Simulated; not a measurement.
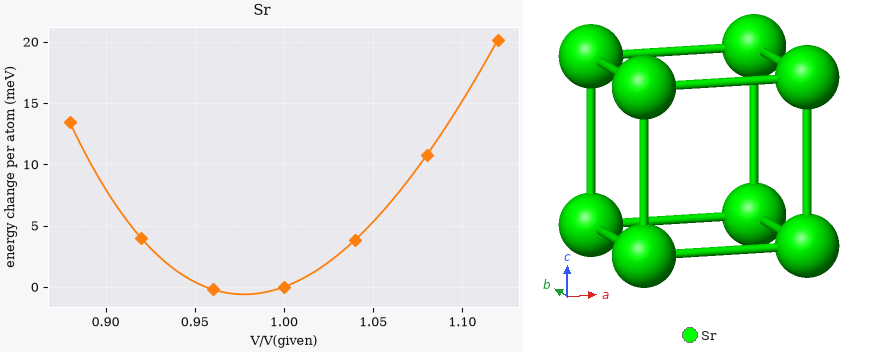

The picture above shows the energy change per atom against V/V(given) for Sr, space group Pm-3m (No. 221). The conventional cell is drawn beside the plot.

Starting cell:
```xyz
1
Lattice="3.8729 0.0000 0.0000 0.0000 3.8729 0.0000 0.0000 0.0000 3.8729" Properties=species:S:1:pos:R:3 pbc="T T T"
Sr    0.0000    0.0000    0.0000
```

How it was computed, with an electronic-structure code: plane-wave DFT, scalar-relativistic PAW made under PBE with cores redone for the functional, no dispersion; the given relaxed cell is scaled uniformly, energy at zero smearing counts from the unscaled cell, pressure at the given Fermi-Dirac smearing is positive in compression. Level: PBE, no spin polarisation.

wave cutoff 420 eV; smearing width 0.1 eV; k mesh 9×9×9.

V(given) is 58.09 Å³/atom.

From this curve and the settings, what does the calculation give for the pressure at the same points?

The pressure falls from 0.97 GPa at V/V(given) 0.88 to −0.67 GPa at 1.12, and changes sign near 0.99.

| V/V(given) | pressure (GPa) |
| --- | --- |
| 0.88 | 0.97 |
| 0.92 | 0.57 |
| 0.96 | 0.23 |
| 1.00 | −0.06 |
| 1.04 | −0.30 |
| 1.08 | −0.50 |
| 1.12 | −0.67 |

Cost: 7 timed runs behind this (PBE equation of state) needed 1.2 to 2.7 s of wall time each (median 1.5 s), on one thread of Intel Xeon Platinum 8259CL (Skylake/Cascade Lake). Launch command: `dft run input.yaml --threads 1 --pin off --max-ram 3584MiB --backend cpu --events-out ev --progress --plain --runs-dir out`. The hosts were shared, so the times are rough. The program was a development build.
